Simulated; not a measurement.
## Single-point calculation, with input and output: GdSi (charge −1) (part 2 of 2)

Continued. System: GdSi (16 atoms in the cell, total charge −1). Method: DFT, PBE, plane waves, PAW, spin-polarised; cutoff 420 eV, 3×3×3 k-mesh, Gaussian smearing of 0.05 eV, collinear spins. The structure was built on a prototype by a generator; it need not be a known phase.

Geometry of the input (Å; fractional positions):
```
0.0000  3.8778  -5.7614
0.0000  3.8778  5.7614
7.9918  0.0000  0.0000
Gd 0.0676  0.1824  0.8206
Gd 0.5676  0.6824  0.8206
Gd 0.9324  0.3176  0.3206
Gd 0.4324  0.8176  0.3206
Gd 0.9324  0.8176  0.1794
Gd 0.4324  0.3176  0.1794
Gd 0.0676  0.6824  0.6794
Gd 0.5676  0.1824  0.6794
Si 0.8123  0.4377  0.9642
Si 0.3123  0.9377  0.9642
Si 0.6877  0.5623  0.4642
Si 0.1877  0.0623  0.4642
Si 0.1877  0.5623  0.0358
Si 0.6877  0.0623  0.0358
Si 0.3123  0.4377  0.5358
Si 0.8123  0.9377  0.5358
```

Output, continued
```
  k-point 0 ↑: bands = ["-32.5526", "-32.5354", "-32.5185", "-32.5185", "-32.5164", "-32.5164", "-32.5138", "-32.5010", "-10.2417", "-10.2417", "-10.2277", "-10.2273", "-10.1723", "-10.1723", "-10.1571", "-10.0622", "-10.0308", "-10.0308", "-9.9787", "-9.9625", "-9.9625", "-9.9559", "-9.8904", "-9.8885", "-9.8661", "-9.8661", "-9.8126", "-9.8126", "-9.8111", "-9.8047", "-9.7902", "-9.7526", "1.8693", "2.8206", "4.2898", "4.2898", "4.6893", "4.6893", "6.4333", "6.7648", "7.6056", "7.7321", "7.7321", "7.8381", "7.8558", "7.8558", "7.8671", "7.8704", "7.8720", "7.8739", "7.8739", "7.8794", "7.8798", "7.8849", "7.8868", "7.8868", "7.8891", "7.8900", "7.8949", "7.8975", "7.9000", "7.9002", "7.9002", "7.9028", "7.9086", "7.9086", "7.9095", "7.9111", "7.9111", "7.9115", "7.9189", "7.9189", "7.9204", "7.9205", "7.9208", "7.9291", "7.9327", "7.9336", "7.9336", "7.9392", "7.9393", "7.9393", "7.9496", "7.9507", "7.9507", "7.9522", "7.9522", "7.9583", "7.9625", "7.9676", "7.9679", "7.9713", "7.9713", "7.9813", "7.9922", "7.9922", "8.1562", "8.2876", "8.2876", "9.0916", "9.0916", "9.1373", "9.4733", "9.7817", "10.2369", "10.3360", "10.3360", "10.7161", "10.7161", "10.7827", "10.7833", "10.8851", "11.9055", "11.9055", "12.4809", "12.4809", "12.4986", "12.7581", "12.8702", "12.8702", "13.1166", "13.2491", "13.2776", "13.3248", "13.3248", "13.5561", "13.6662", "13.6848", "14.1152", "14.4548", "14.5567", "14.9102", "15.3537", "15.5935", "15.9555", "15.9555", "15.9717", "15.9892", "15.9892", "16.6053", "16.7711", "16.9047", "16.9047", "17.0715"]
  k-point 1 ↑: bands = ["-32.5492", "-32.5410", "-32.5179", "-32.5179", "-32.5169", "-32.5169", "-32.5092", "-32.5033", "-10.2341", "-10.2335", "-10.2314", "-10.2314", "-10.1977", "-10.1977", "-10.1268", "-10.0756", "-10.0039", "-10.0039", "-9.9649", "-9.9649", "-9.9526", "-9.9427", "-9.9108", "-9.9108", "-9.8594", "-9.8594", "-9.8288", "-9.8288", "-9.8121", "-9.8006", "-9.7862", "-9.7619", "2.0855", "2.5573", "4.3724", "4.3724", "4.5711", "4.5711", "6.4484", "6.6029", "7.7670", "7.7843", "7.7843", "7.8425", "7.8425", "7.8450", "7.8554", "7.8671", "7.8727", "7.8731", "7.8747", "7.8747", "7.8801", "7.8809", "7.8833", "7.8841", "7.8841", "7.8935", "7.8941", "7.8945", "7.8974", "7.8974", "7.8985", "7.9007", "7.9031", "7.9031", "7.9072", "7.9098", "7.9098", "7.9169", "7.9169", "7.9174", "7.9189", "7.9235", "7.9246", "7.9317", "7.9331", "7.9331", "7.9338", "7.9338", "7.9386", "7.9407", "7.9435", "7.9490", "7.9490", "7.9501", "7.9501", "7.9515", "7.9574", "7.9590", "7.9737", "7.9737", "7.9793", "7.9812", "7.9812", "7.9815", "8.2958", "8.5700", "8.5700", "8.8883", "9.0438", "9.0438", "9.9975", "10.1149", "10.2585", "10.2585", "10.2804", "10.4823", "10.5332", "10.5332", "10.5460", "10.8810", "11.6242", "11.6242", "11.7830", "11.7830", "12.2842", "12.7515", "12.7807", "12.8335", "13.0842", "13.2484", "13.6407", "13.6407", "14.0152", "14.1646", "14.3556", "14.4751", "14.4751", "14.5606", "14.7059", "15.1085", "15.3051", "15.3051", "15.4247", "15.7756", "15.9570", "16.2041", "16.2041", "16.2331", "16.7572", "16.7965", "16.8150", "16.8150"]
  k-point 2 ↑: bands = ["-32.5448", "-32.5299", "-32.5284", "-32.5197", "-32.5182", "-32.5154", "-32.5116", "-32.5043", "-10.2158", "-10.2043", "-10.1827", "-10.1572", "-10.1449", "-10.1193", "-10.1150", "-10.1044", "-10.0787", "-10.0320", "-10.0001", "-9.9755", "-9.9241", "-9.9186", "-9.9152", "-9.9085", "-9.9004", "-9.8920", "-9.8565", "-9.8519", "-9.8343", "-9.8259", "-9.8016", "-9.7799", "2.2539", "2.9830", "3.2363", "3.5146", "5.6442", "5.7444", "6.4265", "6.4631", "7.7279", "7.7761", "7.7948", "7.8268", "7.8498", "7.8599", "7.8606", "7.8662", "7.8678", "7.8692", "7.8725", "7.8761", "7.8803", "7.8810", "7.8812", "7.8855", "7.8894", "7.8910", "7.8955", "7.8961", "7.8977", "7.9001", "7.9026", "7.9038", "7.9079", "7.9093", "7.9107", "7.9124", "7.9148", "7.9191", "7.9202", "7.9203", "7.9219", "7.9222", "7.9313", "7.9330", "7.9335", "7.9357", "7.9368", "7.9395", "7.9437", "7.9476", "7.9497", "7.9507", "7.9538", "7.9551", "7.9561", "7.9604", "7.9605", "7.9617", "7.9652", "7.9662", "7.9822", "7.9932", "7.9980", "8.0010", "8.0996", "8.2465", "8.4866", "8.8406", "9.0705", "9.1122", "9.5994", "9.6819", "9.8898", "9.9870", "10.3488", "10.4349", "10.4848", "10.7227", "10.9298", "11.4926", "11.5169", "11.6935", "11.7816", "11.9597", "12.1550", "12.5750", "12.7145", "12.7248", "12.9603", "13.2918", "13.4980", "13.8213", "14.1567", "14.2534", "14.3467", "14.7078", "14.7108", "14.8058", "14.8765", "15.0332", "15.3661", "15.4009", "15.4100", "15.4238", "15.7676", "16.1415", "16.1436", "16.2039", "16.2768", "16.3483", "16.3871", "16.6492"]
  k-point 7 ↓: bands = ["-29.4401", "-29.4314", "-29.4107", "-29.4107", "-29.4098", "-29.4092", "-29.4092", "-29.4028", "-8.0192", "-7.9583", "-7.9583", "-7.9383", "-7.9229", "-7.9229", "-7.9047", "-7.8327", "-7.7485", "-7.7485", "-7.7069", "-7.7069", "-7.7044", "-7.6682", "-7.6244", "-7.6244", "-7.6242", "-7.5920", "-7.5822", "-7.5822", "-7.5293", "-7.5123", "-7.5032", "-7.4858", "2.4541", "2.7053", "4.3890", "4.3890", "4.5100", "4.5100", "6.4183", "6.5340", "8.7908", "9.0946", "9.0946", "9.4559", "9.4559", "9.5259", "9.9978", "10.1803", "10.2569", "10.3584", "10.3584", "10.5370", "10.5685", "10.5685", "10.8656", "11.2694", "11.9674", "11.9674", "12.0859", "12.1640", "12.1640", "12.3004", "12.6841", "12.8245", "12.9014", "12.9064", "12.9168", "12.9371", "12.9635", "12.9635", "12.9803", "12.9803", "12.9930", "13.0010", "13.0273", "13.0273", "13.0470", "13.0547", "13.0691", "13.0709", "13.0709", "13.0790", "13.0921", "13.0921", "13.0970", "13.1047", "13.1047", "13.1069", "13.1581", "13.1707", "13.1707", "13.1717", "13.1813", "13.1823", "13.1823", "13.1860", "13.1860", "13.1897", "13.1937", "13.1937", "13.1956", "13.1983", "13.2029", "13.2029", "13.2069", "13.2069", "13.2152", "13.2223", "13.2492", "13.2492", "13.2510", "13.2513", "13.2609", "13.2707", "13.2707", "13.3308", "13.4425", "13.5223", "13.8087", "13.8845", "13.9998", "14.2114", "14.7812", "14.8341", "14.9093", "15.4204", "15.4520", "15.4520", "15.5675", "15.8028", "15.8028", "15.9515", "16.0562", "16.3883", "16.4194", "16.4194", "16.6884", "16.6884", "16.7745", "17.1807", "17.4282", "17.4674", "17.6528", "17.6931"]
```

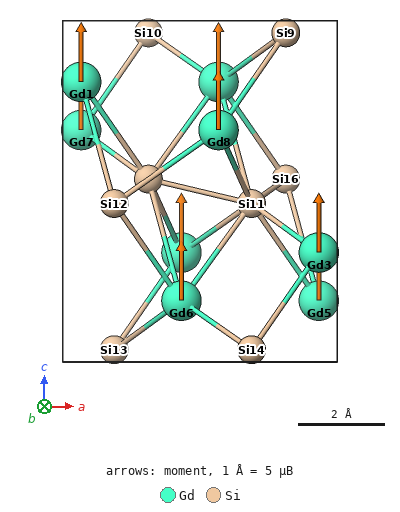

*Magnetic moments of the sites as orange arrows (ball-and-stick view of the cell of the calculation, along the b axis; atoms are numbered from 1 in the order of the input); small moments hardly show. The run is collinear, so the axis drawn is arbitrary.*

Site moments: all 8 Gd atoms (7.04 μB). They are counted near the atoms and needn't add up to the moment of the cell.

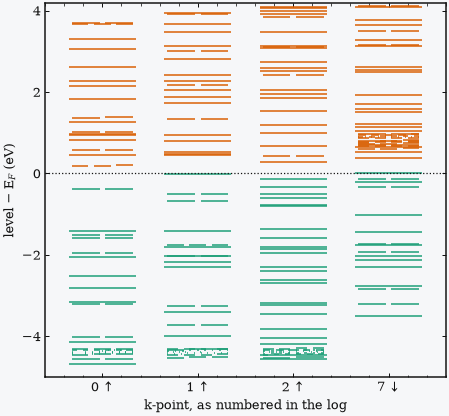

*Kohn–Sham levels near the Fermi level (dotted) at the few k-points that the log prints; levels within 0.02 eV of each other stand side by side.*

The system is metallic on the full mesh.

Summary

- outcome: converged
- space group (tolerance 0.01 Å): Pnma (62)
- electrons treated: 177
- free energy: −79744.9319 eV
- Fermi energy: 12.296 eV
- gap on the k-point mesh: none (metallic)
- net moment of the cell: 57.99 μB
- integrated absolute moment: 58.70 μB
- pressure: −2.75 GPa
- largest force (length of the vector): 0.076 eV/Å
- hardware: 8 threads of Arm Neoverse V1, 24 GiB of memory available, shared host
- wall time: 16 s (CPU time 2 min)
- peak memory: 2.2 GiB

Settings noted for this run: total_charge set to -1. The cell is charged and computed with a neutralising background, so its energy and pressure depend on the cell and aren't those of a real crystal.
